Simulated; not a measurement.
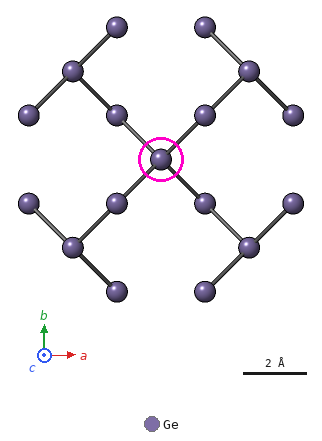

Perfect Ge. The picture is a ball-and-stick view of the atoms within 5.4 Å of one point, in a slice 4.2 Å thick across the line of sight, seen along the c axis.

Theory: DFT, PBEsol, PAW, plane waves. Set-up: plane-wave cutoff 420 eV; k-point mesh 1 × 1 × 1; mesh shifted by (0.25, 0.25, 0.25); collinear spin. Fermi-Dirac smearing of 0.01 eV. A uniform background neutralises the charged cell. The axes drawn are those of the host's conventional cell.

A germanium atom is replaced by selenium at the ringed place, in charge state −1. The supercell has 64 sites, and the atoms are relaxed at the host's cell.

Q: How do the neighbours respond?

A: In the host the Ge atom has 4 Ge at 2.46 Å; the Se atom ends with 4 Ge at 2.59 to 2.61 Å. Of the host's atoms, a germanium atom moves furthest from its site, by 0.19 Å. The Se atom itself moves about 0.08 Å from where it was put, the exact value depending on how a shift of the host is counted. The cell's net moment is 0.93 μB.

The relaxed defect, seen from the same direction:

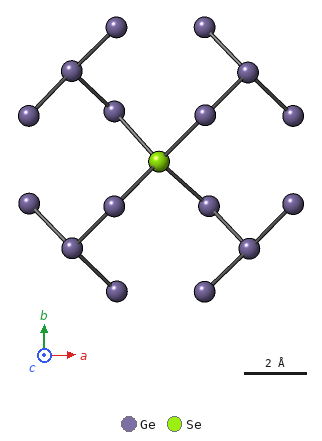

Limits of the set-up: the cell is charged, on a uniform background, and energies carry no finite-size correction.

Time and hardware: the PBEsol relaxation behind this (64 atoms in its input) took 6.3 s (wall time) on one NVIDIA GB200 GPU, with 8 threads of Arm Neoverse V2. Command: `dft run in.yaml --threads 8 --pin off --max-ram 118750MiB --runs-dir r --events-out ev --progress --plain --backend cuda --devices 0, --max-vram 170GiB`. The machine was shared, and the program was a development build.
